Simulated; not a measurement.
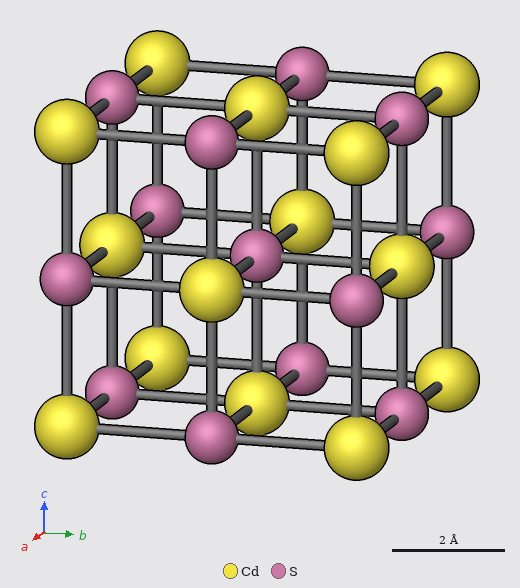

Reference structure: crystalline CdS (built on the rocksalt type) at its r2SCAN-relaxed geometry. The picture is a ball-and-stick view of the conventional cell (4 times the calculation's cell), seen slightly off an axis. Lengths and directions refer to the drawn axes.

Computed with DFT, PBE, plane waves, PAW. Set-up: plane-wave cutoff 420 eV; k-point mesh 8 × 8 × 8; occupations fermi dirac; smearing width 0.02 eV; no spin polarisation.

Now this is done to it. The cell is strained by −2.2 % along c and +3.0 % across it (volume +3.7 %). The atoms and the free axis were relaxed with r2SCAN under that strain, and this is a single point on that geometry.

Question: What does the calculation give for the changed structure?

Answer: Some distances before and after: Cd–S 2.727 → 2.666 to 2.809 Å. The space group (tolerance 0.01 Å) goes from Fm-3m (No. 225) to I4/mmm (No. 139). Energy change: +6.3 meV per atom. The pressure goes from 1.7 to −0.6 GPa. The principal stresses (compression positive) are 1.7 GPa along c and −1.8 GPa across it. All forces vanish by symmetry.

The changed structure in the same view:

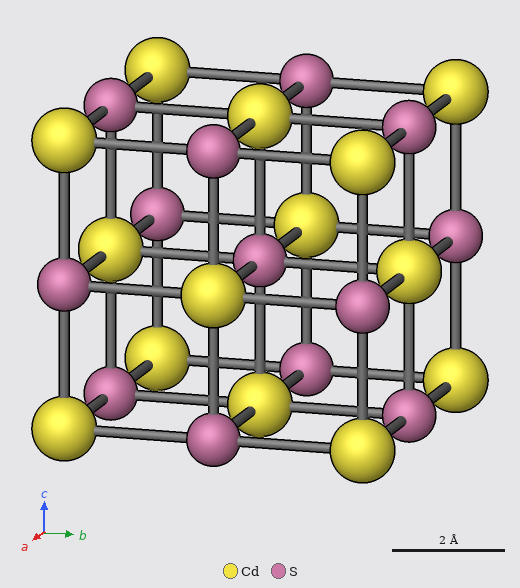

Timing: of two timed runs behind this (PBE single point; inputs of 2 atoms), the shorter needed 1.8 s of wall time and the longer 2.6 s, on 2 threads (processor not recorded). The program was a development build.
